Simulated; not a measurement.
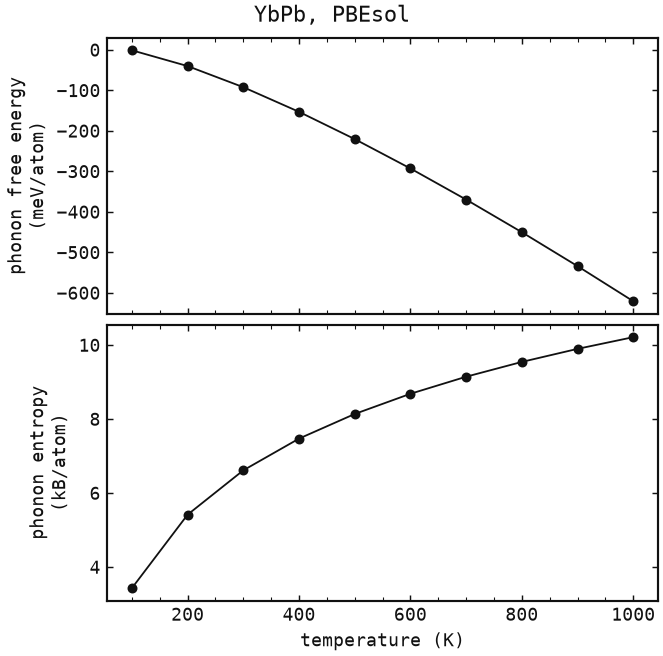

The picture above shows the phonon free energy and phonon entropy against temperature for YbPb, space group P4/mmm (No. 123) (cell built by us, not taken from a database).

The given structure:
```
CELL_PARAMETERS angstrom
3.58593 0.00000 0.00000
0.00000 3.58593 0.00000
0.00000 0.00000 4.28296
ATOMIC_POSITIONS crystal
Yb 0.00000 0.00000 0.00000
Pb 0.50000 0.50000 0.50000
```

How it was computed, with an electronic-structure code: plane-wave density functional theory, PAW datasets, Gaussian smearing 0.15 eV: harmonic lattice thermodynamics at fixed volume from displacements in the supercell given; kB is Boltzmann's constant. Level: PBEsol, no spin polarisation.

| setting | value |
| --- | --- |
| PAW set | soft_2 |
| wave cutoff | 420 eV |
| k mesh of unit cell | 10×10×8 |
| supercell | (2, 2, 2) |

Q: How does the phonon free energy vary with temperature?

A: It falls from −1 meV/atom at temperature 100 K to −621 meV/atom at 1000 K.

Q: What does the phonon entropy do across the range?

A: It rises from 3.426 kB/atom at temperature 100 K to 10.209 kB/atom at 1000 K.

Keep in mind: a metal or a gap under 0.1 eV, low and unstable modes depend on mesh and smearing.

The computed values:

| temperature (K) | phonon free energy (meV/atom) | phonon entropy (kB/atom) |
| --- | --- | --- |
| 100 | −1 | 3.426 |
| 200 | −40 | 5.412 |
| 300 | −93 | 6.610 |
| 400 | −153 | 7.467 |
| 500 | −221 | 8.133 |
| 600 | −293 | 8.679 |
| 700 | −370 | 9.140 |
| 800 | −451 | 9.540 |
| 900 | −534 | 9.893 |
| 1000 | −621 | 10.209 |

The PBEsol phonon run behind this took 2.7 min of wall time on 4 threads of Intel Xeon Platinum 8259CL (Skylake/Cascade Lake), with a peak memory of 3.4 GiB. Launch command: `dft run input.yaml --threads 4 --pin off --max-ram 8192MiB --backend cpu --events-out ev --progress --plain --runs-dir out`. The host was shared, and the program was a development build.
